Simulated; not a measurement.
**Geometry relaxation, with input and output: C₃₂Si₉₆ (part 2 of 3)**

C₃₂Si₉₆ (P1, 128 atoms in the cell); DFT, PBEsol, PAW, plane waves; cutoff 420 eV, 1×1×1 k-mesh, Fermi–Dirac smearing of 0.01 eV. The structure was built on a prototype by a generator.

Log, continued:
```
relax step  18: F+E_penalty+E_count = -67518.36407393 eV  Δ(F+E_penalty+E_count) = -1.878e-1 eV  max|allowed force component| = 3.012e-1 eV/Å  Δτ_max = 0.0963 Å  P = -0.080 GPa  Ω = 1887.503 Å³  energy of the carried Pulay correction = +4.678e-2 eV  fix = [alpha, beta, gamma, b/a, c/a]  reactions: b/a +0.832, c/a -0.093 GPa; alpha +1.099, beta -0.112, gamma -0.123 GPa/rad  (9 SCF iters, accepted)
relax step  19: F+E_penalty+E_count = -67518.39303426 eV  Δ(F+E_penalty+E_count) = -2.896e-2 eV  max|allowed force component| = 1.899e-1 eV/Å  Δτ_max = 0.0971 Å  P = +0.019 GPa  Ω = 1883.937 Å³  energy of the carried Pulay correction = +4.926e-2 eV  fix = [alpha, beta, gamma, b/a, c/a]  reactions: b/a +0.664, c/a -0.009 GPa; alpha +1.020, beta -0.055, gamma -0.069 GPa/rad  (6 SCF iters, dr2 thresh
relax step  20: F+E_penalty+E_count = -67518.41360979 eV  Δ(F+E_penalty+E_count) = -2.058e-2 eV  max|allowed force component| = 1.045e-1 eV/Å  Δτ_max = 0.0477 Å  P = +0.072 GPa  Ω = 1884.111 Å³  energy of the carried Pulay correction = +4.914e-2 eV  fix = [alpha, beta, gamma, b/a, c/a]  reactions: b/a +0.730, c/a -0.042 GPa; alpha +0.992, beta -0.080, gamma -0.021 GPa/rad  (6 SCF iters, dr2 thresh
relax step  21: F+E_penalty+E_count = -67518.42462958 eV  Δ(F+E_penalty+E_count) = -1.102e-2 eV  max|allowed force component| = 6.906e-2 eV/Å  Δτ_max = 0.0361 Å  P = -0.007 GPa  Ω = 1884.813 Å³  energy of the carried Pulay correction = +4.865e-2 eV  fix = [alpha, beta, gamma, b/a, c/a]  reactions: b/a +0.726, c/a -0.075 GPa; alpha +0.931, beta -0.096, gamma +0.044 GPa/rad  (6 SCF iters, dr2 thresh
relax step  22: F+E_penalty+E_count = -67518.43475981 eV  Δ(F+E_penalty+E_count) = -1.013e-2 eV  max|allowed force component| = 9.633e-2 eV/Å  Δτ_max = 0.0586 Å  P = -0.032 GPa  Ω = 1884.550 Å³  energy of the carried Pulay correction = +4.884e-2 eV  fix = [alpha, beta, gamma, b/a, c/a]  reactions: b/a +0.691, c/a -0.081 GPa; alpha +0.847, beta -0.103, gamma +0.122 GPa/rad  (6 SCF iters, dr2 thresh
relax step  23: F+E_penalty+E_count = -67518.46158470 eV  Δ(F+E_penalty+E_count) = -2.682e-2 eV  max|allowed force component| = 3.625e-1 eV/Å  Δτ_max = 0.1966 Å  P = -0.042 GPa  Ω = 1882.740 Å³  energy of the carried Pulay correction = +5.010e-2 eV  fix = [alpha, beta, gamma, b/a, c/a]  reactions: b/a +0.619, c/a -0.107 GPa; alpha +0.653, beta -0.137, gamma +0.354 GPa/rad  (6 SCF iters, dr2 thresh
relax step  24: F+E_penalty+E_count = -67518.48760664 eV  Δ(F+E_penalty+E_count) = -2.602e-2 eV  max|allowed force component| = 6.336e-1 eV/Å  Δτ_max = 0.1947 Å  P = -0.041 GPa  Ω = 1881.385 Å³  energy of the carried Pulay correction = +5.104e-2 eV  fix = [alpha, beta, gamma, b/a, c/a]  reactions: b/a +0.569, c/a -0.098 GPa; alpha +0.586, beta -0.159, gamma +0.470 GPa/rad  (6 SCF iters, dr2 thresh
relax step  25: F+E_penalty+E_count = -67518.54369473 eV  Δ(F+E_penalty+E_count) = -5.609e-2 eV  max|allowed force component| = 4.475e-1 eV/Å  Δτ_max = 0.1951 Å  P = +0.050 GPa  Ω = 1880.676 Å³  energy of the carried Pulay correction = +5.154e-2 eV  fix = [alpha, beta, gamma, b/a, c/a]  reactions: b/a +0.597, c/a -0.076 GPa; alpha +0.592, beta -0.133, gamma +0.497 GPa/rad  (6 SCF iters, dr2 thresh
relax step  26: F+E_penalty+E_count = -67518.61552619 eV  Δ(F+E_penalty+E_count) = -7.183e-2 eV  max|allowed force component| = 4.473e-1 eV/Å  Δτ_max = 0.0551 Å  P = +0.005 GPa  Ω = 1882.042 Å³  energy of the carried Pulay correction = +5.058e-2 eV  fix = [alpha, beta, gamma, b/a, c/a]  reactions: b/a +0.560, c/a -0.075 GPa; alpha +0.606, beta -0.116, gamma +0.524 GPa/rad  (6 SCF iters, dr2 thresh
relax step  27: F+E_penalty+E_count = -67518.74904740 eV  Δ(F+E_penalty+E_count) = -1.335e-1 eV  max|allowed force component| = 7.491e-1 eV/Å  Δτ_max = 0.1917 Å  P = -0.133 GPa  Ω = 1883.041 Å³  energy of the carried Pulay correction = +4.989e-2 eV  fix = [alpha, beta, gamma, b/a, c/a]  reactions: b/a +0.413, c/a -0.002 GPa; alpha +0.841, beta -0.128, gamma +0.510 GPa/rad  (6 SCF iters, dr2 thresh
relax step  28: F+E_penalty+E_count = -67519.05178691 eV  Δ(F+E_penalty+E_count) = -3.027e-1 eV  max|allowed force component| = 5.104e-1 eV/Å  Δτ_max = 0.1949 Å  P = -0.110 GPa  Ω = 1881.707 Å³  energy of the carried Pulay correction = +5.082e-2 eV  fix = [alpha, beta, gamma, b/a, c/a]  reactions: b/a +0.410, c/a -0.029 GPa; alpha +0.989, beta -0.283, gamma +0.609 GPa/rad  (6 SCF iters, dr2 thresh
relax step  29: F+E_penalty+E_count = -67519.12908624 eV  Δ(F+E_penalty+E_count) = -7.730e-2 eV  max|allowed force component| = 1.588e0 eV/Å  Δτ_max = 0.1946 Å  P = +0.093 GPa  Ω = 1878.254 Å³  energy of the carried Pulay correction = +5.323e-2 eV  fix = [alpha, beta, gamma, b/a, c/a]  reactions: b/a +0.699, c/a -0.177 GPa; alpha +1.381, beta -0.534, gamma +0.693 GPa/rad  (6 SCF iters, dr2 thresho
relax step  30: F+E_penalty+E_count = -67519.36711789 eV  Δ(F+E_penalty+E_count) = -2.380e-1 eV  max|allowed force component| = 8.737e-1 eV/Å  Δτ_max = 0.2000 Å  P = +0.159 GPa  Ω = 1874.186 Å³  energy of the carried Pulay correction = +5.607e-2 eV  fix = [alpha, beta, gamma, b/a, c/a]  reactions: b/a +0.646, c/a -0.220 GPa; alpha +1.403, beta -0.526, gamma +0.777 GPa/rad  (6 SCF iters, dr2 thresh
relax step  31: F+E_penalty+E_count = -67519.39286230 eV  Δ(F+E_penalty+E_count) = -2.574e-2 eV  max|allowed force component| = 1.123e0 eV/Å  Δτ_max = 0.1908 Å  P = -0.083 GPa  Ω = 1875.655 Å³  energy of the carried Pulay correction = +5.505e-2 eV  fix = [alpha, beta, gamma, b/a, c/a]  reactions: b/a +0.602, c/a -0.212 GPa; alpha +1.442, beta -0.507, gamma +0.838 GPa/rad  (6 SCF iters, dr2 thresho
relax step  32: F+E_penalty+E_count = -67519.18003609 eV  Δ(F+E_penalty+E_count) = +2.128e-1 eV  max|allowed force component| = 5.691e-1 eV/Å  Δτ_max = 0.2000 Å  P = +0.211 GPa  Ω = 1876.360 Å³  energy of the carried Pulay correction = +5.455e-2 eV  fix = [alpha, beta, gamma, b/a, c/a]  (6 SCF iters, dr2 threshold 1.28e-5 eV, rejected (line search))
relax step  33: F+E_penalty+E_count = -67519.50445383 eV  Δ(F+E_penalty+E_count) = -1.116e-1 eV  max|allowed force component| = 1.713e-1 eV/Å  Δτ_max = 0.0955 Å  P = -0.017 GPa  Ω = 1876.122 Å³  energy of the carried Pulay correction = +5.472e-2 eV  fix = [alpha, beta, gamma, b/a, c/a]  reactions: b/a +0.673, c/a -0.330 GPa; alpha +1.317, beta -0.518, gamma +0.922 GPa/rad  (9 SCF iters, accepted)
relax step  34: F+E_penalty+E_count = -67519.51015851 eV  Δ(F+E_penalty+E_count) = -5.705e-3 eV  max|allowed force component| = 7.158e-2 eV/Å  Δτ_max = 0.0324 Å  P = +0.010 GPa  Ω = 1875.918 Å³  energy of the carried Pulay correction = +5.486e-2 eV  fix = [alpha, beta, gamma, b/a, c/a]  reactions: b/a +0.658, c/a -0.332 GPa; alpha +1.280, beta -0.521, gamma +0.926 GPa/rad  (6 SCF iters, dr2 thresh
relax step  35: F+E_penalty+E_count = -67519.51377973 eV  Δ(F+E_penalty+E_count) = -3.621e-3 eV  max|allowed force component| = 4.997e-2 eV/Å  Δτ_max = 0.0205 Å  P = +0.014 GPa  Ω = 1875.728 Å³  energy of the carried Pulay correction = +5.499e-2 eV  fix = [alpha, beta, gamma, b/a, c/a]  reactions: b/a +0.672, c/a -0.339 GPa; alpha +1.293, beta -0.522, gamma +0.929 GPa/rad  (6 SCF iters, dr2 thresh
SCF 36 converged in 6 iterations: F = -67519.514213 eV  dr2 = 2.69e-10
relax step  36: F+E_penalty+E_count = -67519.51421266 eV  Δ(F+E_penalty+E_count) = -4.329e-4 eV  max|allowed force component| = 2.772e-2 eV/Å  Δτ_max = 0.0026 Å  P = -0.001 GPa  Ω = 1875.943 Å³  energy of the carried Pulay correction = +5.484e-2 eV  fix = [alpha, beta, gamma, b/a, c/a]  reactions: b/a +0.675, c/a -0.338 GPa; alpha +1.294, beta -0.527, gamma +0.931 GPa/rad  (6 SCF iters, dr2 thresh
Initial wavefunctions: pseudopotential atomic-orbital guess (no wavefunctions were taken with the density)
iter 1 solved again at ethr=1.49e-7 eV; its pass at ethr=3.10e-3 eV (dr2=7.61e-4 eV) is discarded
SCF iter   1: F=—  HF=-67519.468063 eV  |F-HF|=—  |Δ(HF+E_count)|=         —  Δρ=9.16e-5  dr2=2.61e-5  ethr=1.49e-7  ⟨swp⟩=7.0  Hψ=3193  notcnv=0
SCF iter   2: F=—  HF=-67519.468185 eV  |F-HF|=—  |Δ(HF+E_count)|=   1.23e-4  Δρ=4.71e-5  dr2=5.45e-6  ethr=5.09e-9  ⟨swp⟩=2.0  Hψ=594  notcnv=0
SCF iter   3: F=—  HF=-67519.468196 eV  |F-HF|=—  |Δ(HF+E_count)|=   1.13e-5  Δρ=4.30e-6  dr2=6.24e-8  ethr=1.06e-9  ⟨swp⟩=2.0  Hψ=640  notcnv=0
iter 4 did not close the SCF: its close was put off for the readings that it lacked (scf_convergence_deferred on its scf_iter line)
SCF iter   4: F=-67519.468197 eV  HF=-67519.468197 eV  |F-HF|=3.49e-10  |Δ(HF+E_count)|=   9.41e-8  Δρ=2.72e-7  dr2=8.85e-10  ethr=1.22e-11  ⟨swp⟩=2.0  Hψ=640  notcnv=0
iter 5 did not close the SCF: its close was put off for the readings that it lacked (scf_convergence_deferred on its scf_iter line)
SCF iter   5: F=-67519.468197 eV  HF=-67519.468197 eV  |F-HF|=5.82e-11  |Δ(HF+E_count)|=  1.75e-10  Δρ=4.49e-8  dr2=2.78e-11  ethr=1.00e-12  ⟨swp⟩=2.0  Hψ=385  notcnv=0
iter 6 did not close the SCF: its close was put off for the readings that it lacked (scf_convergence_deferred on its scf_iter line)
SCF iter   6: F=-67519.468197 eV  HF=-67519.468197 eV  |F-HF|=4.37e-11  |Δ(HF+E_count)|=  2.91e-11  Δρ=1.28e-8  dr2=3.34e-12  ethr=1.00e-12  ⟨swp⟩=1.0  Hψ=384  notcnv=0
iter 7 did not close the SCF: its close was put off for the readings that it lacked (scf_convergence_deferred on its scf_iter line)
SCF iter   7: F=-67519.468197 eV  HF=-67519.468197 eV  |F-HF|=4.37e-11  |Δ(HF+E_count)|=  4.37e-11  Δρ=7.28e-9  dr2=1.07e-12  ethr=1.00e-12  ⟨swp⟩=1.0  Hψ=384  notcnv=0
SCF iter   8: F=-67519.468197 eV  HF=-67519.468197 eV  |F-HF|=2.91e-11  |Δ(HF+E_count)|=  7.28e-11  Δρ=1.56e-9  dr2=8.57e-14  ethr=1.00e-12  ⟨swp⟩=8.0  Hψ=1271  notcnv=0
SCF 37 converged in 8 iterations: F = -67519.468197 eV  dr2 = 8.57e-14
relax step  37: F+E_penalty+E_count = -67519.46819657 eV  Δ(F+E_penalty+E_count) = +4.602e-2 eV  max|allowed force component| = 2.721e-2 eV/Å  Δτ_max = 0.0000 Å  P = -0.037 GPa  Ω = 1875.943 Å³  fix = [alpha, beta, gamma, b/a, c/a]  reactions: b/a +0.675, c/a -0.338 GPa; alpha +1.293, beta -0.527, gamma +0.930 GPa/rad  stress off target by 3.68e-2 GPa on what of the cell is left free  SCF on the b
```

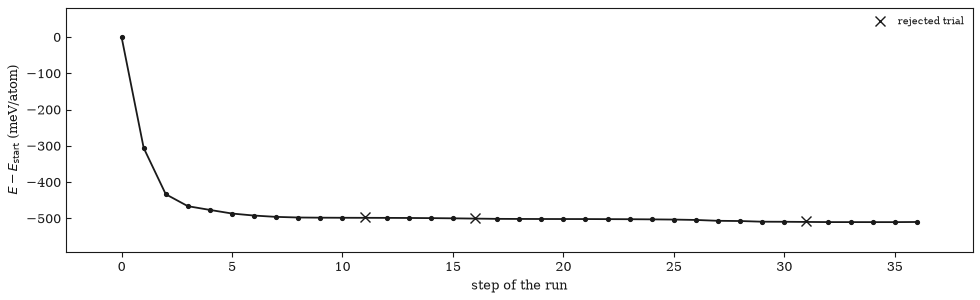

Progress of the relaxation, step by step (the first geometry is step 0 here and step 1 in the log).

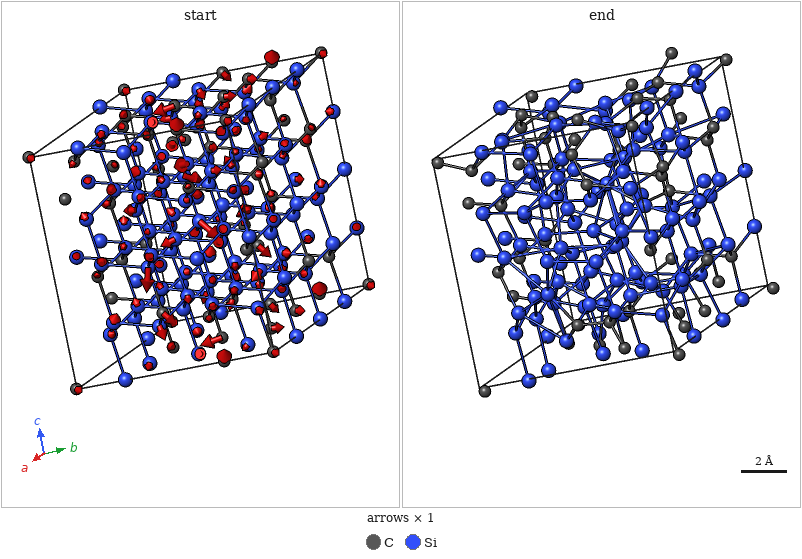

Before (left) and after (right) the relaxation, at one scale (ball-and-stick view of the cell of the calculation (origin shifted), seen slightly off an axis). The red arrows give the displacements (without the part carried along by the change of the cell), at true length. Over 36 geometry steps the energy falls by 510 meV per atom. Largest force component: 6.5 eV/Å at the start, 0.027 eV/Å at the end. Pressure: 8.13 GPa at the start and −0.04 GPa at the end. The line search rejected the trial steps at points 11, 16, 31 (counted from 0) and went back. Si126 moves most relative to the cell: 1.30 Å. By element the largest moves are Si 1.30 Å, C 1.10 Å. The volume changes by −4.1 %, with a = b = c 14.038 → 13.843 Å (−1.4 %). Among the contacts that change: C6–Si91 3.510 → 1.961 Å, C32–Si65 2.176 → 3.694 Å, Si49–Si111 4.143 → 2.671 Å, C6–Si48 2.158 → 3.567 Å. New near contacts form: C11–C17 (2.11 → 1.59 Å), C12–C30 (2.15 → 1.59 Å), C13–C19 (2.12 → 1.59 Å), C14–Si47 (3.47 → 2.08 Å). Near contacts open: C32–Si65 (2.18 → 3.69 Å), C6–Si48 (2.16 → 3.57 Å), Si56–Si91 (2.15 → 3.41 Å). Among the angles that change: C6–Si126–Si91 109.9° → 47.0°, C23–Si111–Si72 108.9° → 164.3°, Si91–Si126–Si113 110.7° → 61.4°. The space group stays P1 (No. 1). (Atoms are counted from 1 in the order of the input.)

```
SCF converged after 8 iterations
Free energy (F): -67519.468197 eV
Harris-Foulkes:  -67519.468197 eV  (|F-HF|=2.91e-11)
Internal energy: -67519.468186 eV  (E = F + TS)
E sigma→0 (E₀):  -67519.468191 eV
Entropy (-TS):   -0.000010 eV (-0.000 meV/atom)
Fermi energy:    8.314854 eV
--- Per-component energies (eV) ---
  E_band       = 1086.318172
  E_kinetic    = 6799.342171
  E_local      = -7030.376427  (includes V_loc(G=0)·N_el)
  E_nonlocal   = 3342.294394
  E_hartree    = 2432.122304
  E_xc         = -6821.345408
  E_vxc        = -6454.252016  (∫ρ·V_xc dr)
  E_paw        = -50933.967023  (= ΣΔE_a)
  E_vpaw       = -434.935376  (= ΣTr[D̂ρ^β])
  E_aug_tail   = 0.000809  (compensation charges beyond the density's cutoff)
  E_ewald      = -15311.244046
  E_core_change = 3.705039  (= ΣΔE_core)
  E_smearing   = -0.000010  (= −TS)
  E_closure    = -0.000000  (closes the sum)
  Σ components = -67519.468197   (vs F -67519.468197, Δ=0.00e0)
--- Forces (eV/Å), atoms counted from 1 ---
  atom   1  C     -0.01113248    -0.00577100    -0.01170503
  atom   2  C     -0.00278183     0.00311828     0.00467617
  atom   3  C     -0.00282116    -0.00653534     0.00526917
  atom   4  C      0.00324429    -0.01016421    -0.00904893
  atom   5  C     -0.00112498     0.00102282    -0.00048562
  atom   6  C      0.00128641     0.00406924    -0.00653773
  atom   7  C      0.00148404     0.00300266    -0.00104996
  atom   8  C     -0.00036407     0.00692837    -0.00688083
  atom   9  C     -0.00331697    -0.00133130    -0.00195294
  atom  10  C      0.00031100    -0.00313614    -0.00017539
  atom  11  C     -0.00199122    -0.00957095    -0.00982045
  atom  12  C      0.00434283    -0.00100370     0.00378061
  atom  13  C     -0.00138067     0.00034337    -0.00049690
  atom  14  C      0.00833340     0.01219782    -0.00286890
  atom  15  C      0.00381621     0.00015017     0.00478580
  atom  16  C     -0.00051427     0.00057026    -0.00208614
  atom  17  C     -0.01292862     0.02721249    -0.00356396
  atom  18  C      0.00144100    -0.00162293    -0.00122680
  atom  19  C      0.00021539    -0.00206654     0.00005169
  atom  20  C      0.00027647     0.00065654     0.00121448
  atom  21  C     -0.00115743     0.00029289     0.00236408
  atom  22  C     -0.00116285     0.00132575     0.00091626
  atom  23  C      0.00366624     0.00022885     0.00486268
  atom  24  C     -0.00147854     0.00037732     0.00037533
  atom  25  C      0.00183754     0.00127498    -0.00376214
  atom  26  C     -0.00094451    -0.00127861     0.00061406
  atom  27  C     -0.00770301     0.00797574     0.00742464
  atom  28  C     -0.00211638    -0.00101580     0.00071174
  atom  29  C      0.02176004    -0.01595986     0.00776108
  atom  30  C     -0.00384396     0.00164258    -0.00245586
  atom  31  C      0.00165472    -0.00554540     0.00146715
  atom  32  C      0.00256640    -0.00247074    -0.00517219
  atom  33  Si    -0.00080710     0.00161011     0.00094886
  atom  34  Si     0.00335193    -0.00345239    -0.00027836
  atom  35  Si     0.00148981     0.00175309     0.00114690
  atom  36  Si     0.00020093     0.00034771    -0.00292563
  atom  37  Si     0.00059719    -0.00046333     0.00044295
  atom  38  Si     0.00180601     0.00123226     0.00211411
  atom  39  Si     0.00051562     0.00208119     0.00063133
  atom  40  Si     0.00199028     0.00076169    -0.00039478
  atom  41  Si    -0.00070947     0.00082454     0.00082749
  atom  42  Si     0.00008737    -0.00085802    -0.00043535
  atom  43  Si     0.00489763    -0.00353534    -0.00055220
  atom  44  Si    -0.00001042    -0.00120781    -0.00035005
  atom  45  Si     0.00125255    -0.00069659    -0.00096604
  atom  46  Si    -0.00056897     0.00035852     0.00173907
  atom  47  Si    -0.00282843    -0.00100090     0.01089790
  atom  48  Si    -0.00055186    -0.00143568    -0.00093625
  atom  49  Si     0.00171791    -0.00335322     0.00234495
  atom  50  Si     0.00003428     0.00008739     0.00123345
  atom  51  Si    -0.00029524    -0.00068436     0.00074655
  atom  52  Si     0.00007723    -0.00074624    -0.00119841
  atom  53  Si     0.00099201    -0.00103912     0.00168574
  atom  54  Si    -0.00070113     0.00105932     0.00051495
  atom  55  Si     0.00141634    -0.00027896     0.00099133
  atom  56  Si    -0.01250314     0.00027946     0.00202023
  atom  57  Si    -0.00289307     0.00451853     0.00273925
  atom  58  Si    -0.00121006    -0.00072060     0.00110034
  atom  59  Si     0.00038667     0.00025987    -0.00160786
  atom  60  Si     0.00023821     0.00079268    -0.00084519
  atom  61  Si     0.00091548    -0.00214159     0.00211243
  atom  62  Si     0.00140038     0.00041354     0.00027743
  atom  63  Si     0.00205126     0.00136288     0.00283481
  atom  64  Si    -0.00129897     0.00239892     0.00108732
  atom  65  Si     0.00091096    -0.00235026    -0.00038893
  atom  66  Si    -0.00256216     0.00286655     0.00460398
  atom  67  Si     0.00102329    -0.00172047    -0.00130536
  atom  68  Si    -0.00141582     0.00112756     0.00033641
  atom  69  Si     0.00051513     0.00037179     0.00047274
  atom  70  Si     0.00068692     0.00017313     0.00272627
  atom  71  Si     0.00062613    -0.00230158     0.00124471
  atom  72  Si     0.00103487    -0.00139689     0.00041613
  atom  73  Si    -0.00019595    -0.00034156    -0.00003786
  atom  74  Si     0.00175941    -0.00035974     0.00092723
  atom  75  Si     0.00243344     0.00189704    -0.00017706
  atom  76  Si     0.00040276    -0.00156647     0.00002276
  atom  77  Si    -0.00147443    -0.00116394     0.00008185
  atom  78  Si     0.00026356     0.00021884    -0.00060686
  atom  79  Si     0.00036685     0.00074714     0.00017191
  atom  80  Si     0.00018372    -0.00058491     0.00020137
  atom  81  Si    -0.00083829    -0.00111654    -0.00198944
  atom  82  Si    -0.00093589    -0.00219238    -0.00322535
  atom  83  Si     0.00015453    -0.00757452    -0.00245200
  atom  84  Si    -0.00139169    -0.00266612     0.00005365
  atom  85  Si    -0.00096392    -0.00025638    -0.00081381
  atom  86  Si    -0.00257957     0.00055441     0.00181428
  atom  87  Si    -0.00085202     0.00250663    -0.00088757
  atom  88  Si     0.00017359     0.00220601    -0.00014855
  atom  89  Si     0.00036658     0.00083000    -0.00121521
  atom  90  Si    -0.00233850     0.00001749    -0.00005096
  atom  91  Si    -0.00202712    -0.00119510     0.00377421
  atom  92  Si     0.00066116     0.00096319     0.00077110
  atom  93  Si    -0.00068432     0.00094307    -0.00126236
  atom  94  Si    -0.00014686     0.00235967    -0.00285784
  atom  95  Si     0.00157379     0.00067651    -0.00033936
  atom  96  Si     0.00083288     0.00226877     0.00017264
  atom  97  Si    -0.00164406    -0.00036505    -0.00126432
  atom  98  Si    -0.00025492    -0.00007171     0.00417377
  atom  99  Si    -0.00127561    -0.00065686     0.00099714
  atom 100  Si    -0.00179196    -0.00118435     0.00134517
  atom 101  Si     0.00037750    -0.00004386    -0.00129048
  atom 102  Si    -0.00039573     0.00099912     0.00047886
  atom 103  Si     0.00133007    -0.00240563     0.00157242
  atom 104  Si     0.00109363    -0.00203148    -0.00082318
  atom 105  Si     0.00001444     0.00091238    -0.00032073
  atom 106  Si     0.00039406     0.00103741     0.00180040
  atom 107  Si     0.00072893    -0.00055225    -0.00186401
  atom 108  Si    -0.00009442    -0.00003750    -0.00115915
  atom 109  Si     0.00013842    -0.00015896    -0.00041976
  atom 110  Si     0.00122240    -0.00083161    -0.00183499
  atom 111  Si    -0.00376329    -0.00135692    -0.00339435
  atom 112  Si     0.00144083    -0.00208253     0.00144305
  atom 113  Si    -0.00146280     0.00376293    -0.00578243
  atom 114  Si     0.00279886     0.00225373     0.00022083
  atom 115  Si    -0.00090988     0.00098780    -0.00016330
```
